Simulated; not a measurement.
## Electronic structure of KBr in real space

Input

```
crystal:
  lattice:
    - [4.6423870227, 0.0, 0.0]
    - [-2.3211935114, 4.0204250959, 0.0]
    - [0.0, 0.0, 8.1076706831]
  atoms:
    - { symbol: K, position: [0.0, 0.0, 0.0] }
    - { symbol: K, position: [0.0, 0.0, 0.5] }
    - { symbol: Br, position: [0.3333333333, 0.6666666667, 0.25] }
    - { symbol: Br, position: [0.6666666667, 0.3333333333, 0.75] }
kpoints:
  mp_grid: { grid: [6, 6, 4] }
hamiltonian:
  xc: pbesol
scf:
  occupations: { method: fermi_dirac, width: 0.02 }
relax:
  f_tol: 0.005
  cell: {}
output:
  write_density: true
  write_potential: true
  elf: true
  volumetric_format: npy
```

Launched as:

```sh
dft run input.yaml --threads 2 --pin off --max-ram 2211MiB --backend cpu --events-out ev --progress --plain --runs-dir out
```

Below, planes, directions and counts refer to the conventional cell (a = 4.52 Å, b = 4.52 Å, c = 7.97 Å, α = 90.00°, β = 90.00°, γ = 120.00°).

The fields are those of the run's last geometry, not of the input's.

Space group P6₃/mmc; started from the NiAs prototype, which need not be the ambient phase.

Level of theory: DFT, PBEsol, plane waves, PAW.

The density is the valence pseudo-density of a PAW calculation; it isn't the true density close to the nuclei.

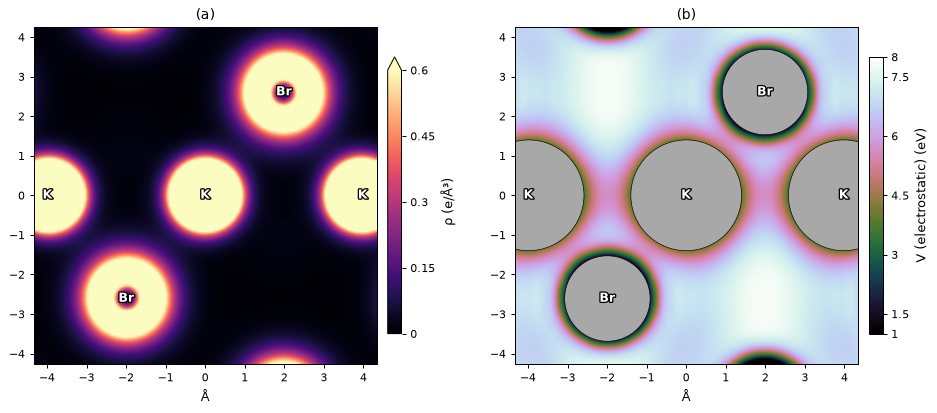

Figure 1. (a) valence pseudo-density; (b) electrostatic potential (local pseudopotential plus Hartree) felt by an electron on the (110) plane of the conventional cell. Grey discs cover the atomic cores in the potential map.

**What does the map show?**

Atoms in the plane: K and Br. K–Br (3.28 Å): ρ is about 0.09 e/Å³ halfway, with its minimum of 0.08 e/Å³ about 1.5 Å from K. Between the atoms the lowest density in this plane is 0.006 e/Å³. Outside the cores the potential energy rises away from the atoms and is highest about 2.5 Å from the nearest atoms; its zero is arbitrary.

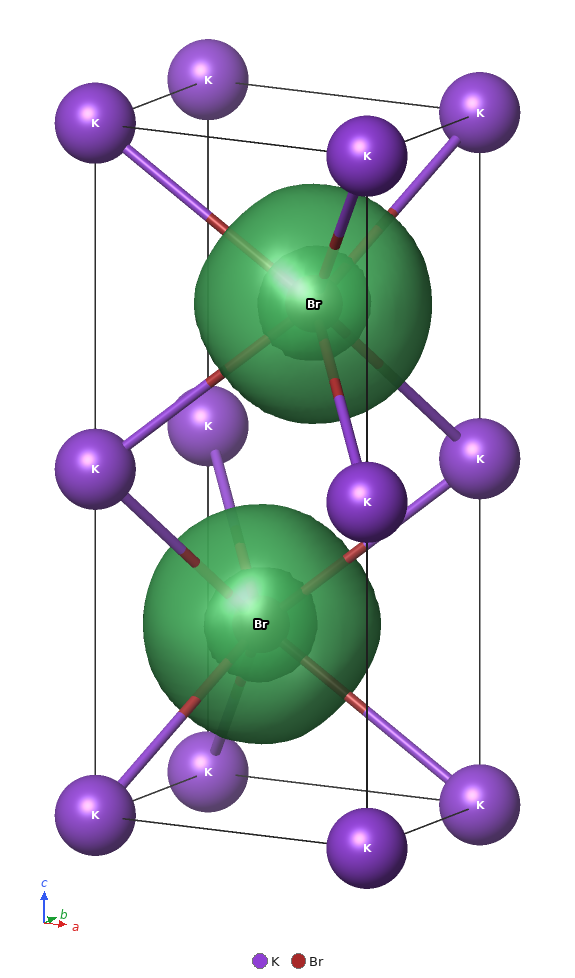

Figure 2. Isosurface of the electron localisation function at 0.75 (green), seen slightly off an axis. Core shells and regions of very low density are left out. Sticks mark near contacts.

**Identify the bonds, lone pairs and shells in this picture.**

At this value the surface marks out two regions wrapped around Br (the valence shell of each), counted in one cell of 4 atoms. Any copies at cell faces, edges or corners count once. Along the contacts the grid gives the following. K–Br (3.28 Å): the ELF is about 0.15 at the midpoint: a closed-shell, largely ionic contact.

**Metal or insulator at this level of theory?**

It is gapped, with a Kohn–Sham gap of 4.3 eV on the k-point mesh (the band edges may lie off the mesh, which would make the gap smaller).

Run time: the PBEsol relaxation behind this (4 atoms in its input) took 23 s of wall time on 2 threads of Intel Xeon at 2.5 GHz (Skylake/Cascade Lake), with a peak memory of 0.44 GiB. The host was shared with other jobs. The program was a development build.
